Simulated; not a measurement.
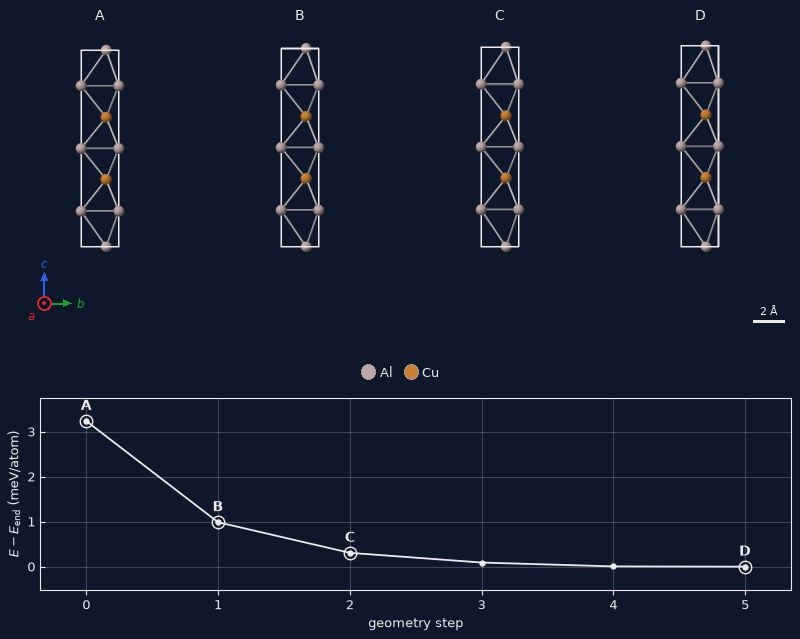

Frames of a relaxation of crystalline Al$_{2}$Cu (a generated structure, set up in P-6m2), marked on the history of the run. A ball-and-stick model of the cell of the calculation, seen along the a axis.

Level of theory: DFT PBE, scalar-relativistic, plane waves, PAW.

Input
```yaml
crystal:
  lattice:
    - [2.8241440431, 0.0, 0.0]
    - [-1.4120720216, 2.4457804853, 0.0]
    - [0.0, 0.0, 12.757688095]
  atoms:
    - { symbol: Al, position: [0.3333333333, 0.6666666667, 0.0] }
    - { symbol: Al, position: [0.0, 0.0, 0.5] }
    - { symbol: Al, position: [0.0, 0.0, 0.8190316747] }
    - { symbol: Al, position: [0.0, 0.0, 0.1809683253] }
    - { symbol: Cu, position: [0.3333333333, 0.6666666667, 0.3419341092] }
    - { symbol: Cu, position: [0.3333333333, 0.6666666667, 0.6580658908] }
basis:
  ecutwfc: 420
kpoints:
  mp_grid: { grid: [18, 18, 4] }
hamiltonian:
  xc: pbe
scf:
  occupations: { method: gaussian, width: 0.1 }
output:
  forces: true
  stress: true
  eigenvalues: true
  write_density: true
  write_potential: true
  elf: true
  volumetric_format: npy
relax:
  adjacent_minimum: "off"
  f_tol: 0.01
  max_steps: 80
  cell: { stress_tol: 0.05 }
```

Command:
```bash
dft run input.yaml --threads 1 --pin off --max-ram 2560MiB --backend cpu --events-out ev --progress --plain --runs-dir out
```

> Describe the path.

The run was cut off at its time limit before it had confirmed the relaxation, so the last structure need not be the relaxed one. The energy falls by 3.2 meV per atom in 5 geometry steps. Largest force component: 0.19 eV/Å at the start, 0.0013 eV/Å at the end. The pressure goes from 0.10 to 0.00 GPa. The largest moves relative to the cell, 0.054 Å, are those of Al3 and Al4. Al4 goes along +c. Largest moves by element: Al 0.054 Å, Cu 0.032 Å. The drawn cell changes as follows: a = b 2.824 → 2.795 Å (−1.0 %), c 12.758 → 13.047 Å (+2.3 %); the volume changes by +0.2 %. Near-neighbour distances that change, for instance: Al1–Al3 2.826 → 2.905 Å, Cu5–Cu5 2.824 → 2.795 Å, Al1–Al1 2.824 → 2.795 Å, Al3–Cu6 2.622 → 2.631 Å. The space group stays P-6m2 (No. 187). Cost: 6.8 min on 1 thread of Intel(R) Xeon(R) Processor @ 2.50GHz (Skylake/Cascade Lake) (shared host), peak memory 0.52 GiB. From step 0 to 1: Al atoms move most (0.05 Å), volume +0.5 %, energy −2.2 meV per atom. From step 1 to 2: Al atoms move most (0.02 Å), volume −0.3 %, energy −0.7 meV per atom. From step 2 to 5: energy −0.3 meV per atom.
